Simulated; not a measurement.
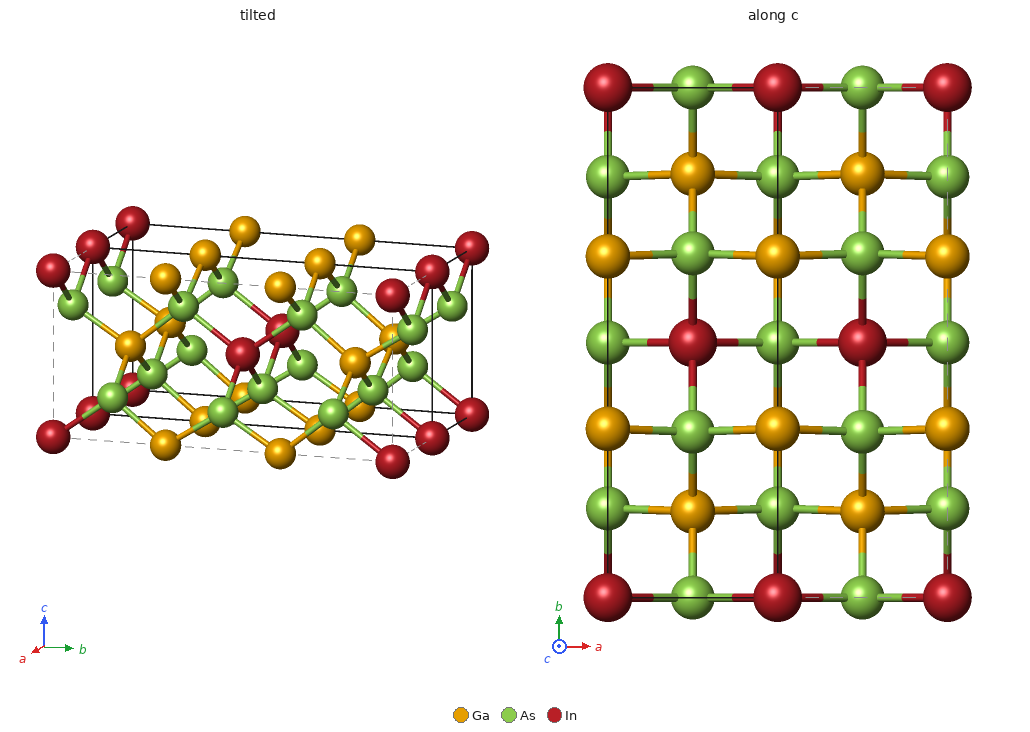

Shown here is a ball-and-stick view of the crystal, taken slightly off an axis and along the c axis. Shown are 2×1×1 repeats of the conventional unit cell, one of them outlined in solid lines.

InGa2As3, space group Imm2 (No. 44), a = 4.10 Å, b = 12.32 Å, c = 5.83 Å, α = 90.00°, β = 90.00°, γ = 90.00°.

Results below were computed with an electronic-structure code, difference of finished runs, DFT, PBE, plane waves, PAW; the settings were plane-wave cutoff 420 eV.

**Is the electronic structure metallic or gapped?**

A semiconductor at this level, with a gap of 0.05 eV.

Starting structure: a structure type filled with these elements by a generator (whether the compound takes this form wasn't checked). Earlier steps of the study may have refined or changed the cell and positions. It was run through an electronic-structure code as a DFT input.
